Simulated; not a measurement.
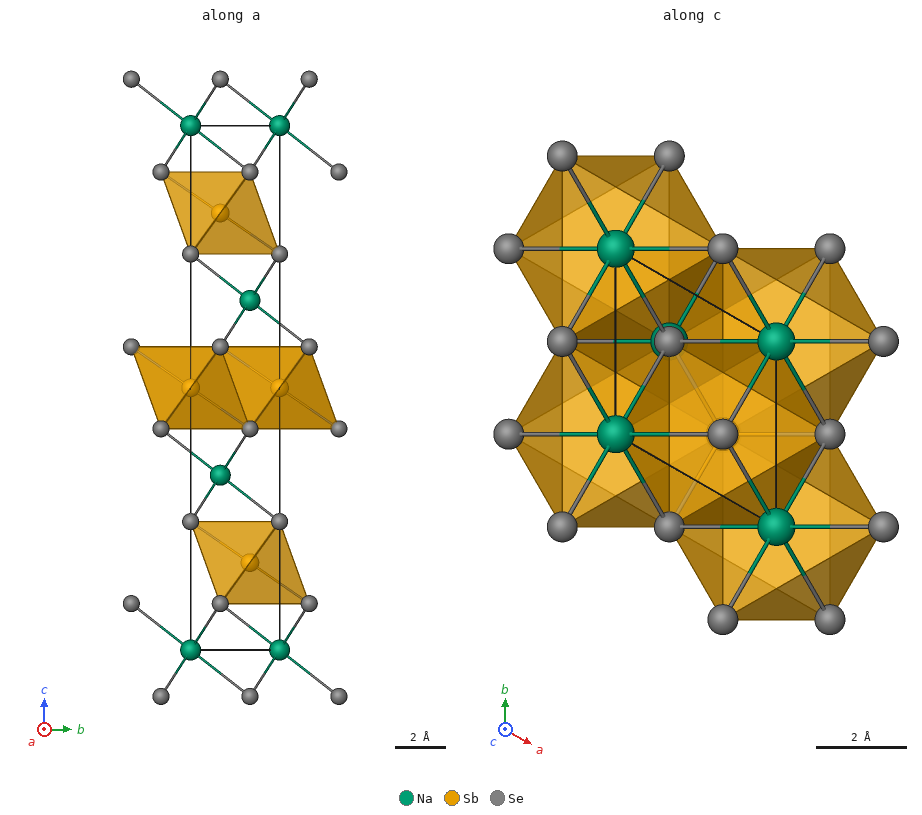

A polyhedral rendering, viewed along the a axis and along the c axis. The box is the conventional unit cell; atoms on or close to its faces, edges and corners are drawn wherever they repeat. Some neighbours outside the box are added.

NaSbSe2, space group R-3m (No. 166), a = 4.12 Å, b = 4.12 Å, c = 21.06 Å, α = 90.00°, β = 90.00°, γ = 120.00°.

The calculation used an electronic-structure code, G0W0 on PBE, plane waves, PAW, with plane waves to 420 eV, k-points about 0.45 Å⁻¹ apart, no spin polarisation.

Question: Is it conducting or gapped at this level?

Answer: A semiconductor with a GW gap of 1.22 eV on the k-mesh; by the Kohn–Sham levels that the GW step starts from, with a gap of 0.73 eV, indirect; the smallest direct gap is 0.93 eV.

It goes back to a structure type filled with these elements by a generator (whether the compound takes this form wasn't checked). Earlier steps of the study may have refined or changed the cell and positions. The program was used for an electronic-structure calculation on it.

The run behind this (4 atoms in its input) needed 6.3 min of wall time on 2 threads (processor not recorded). The program was a development build.
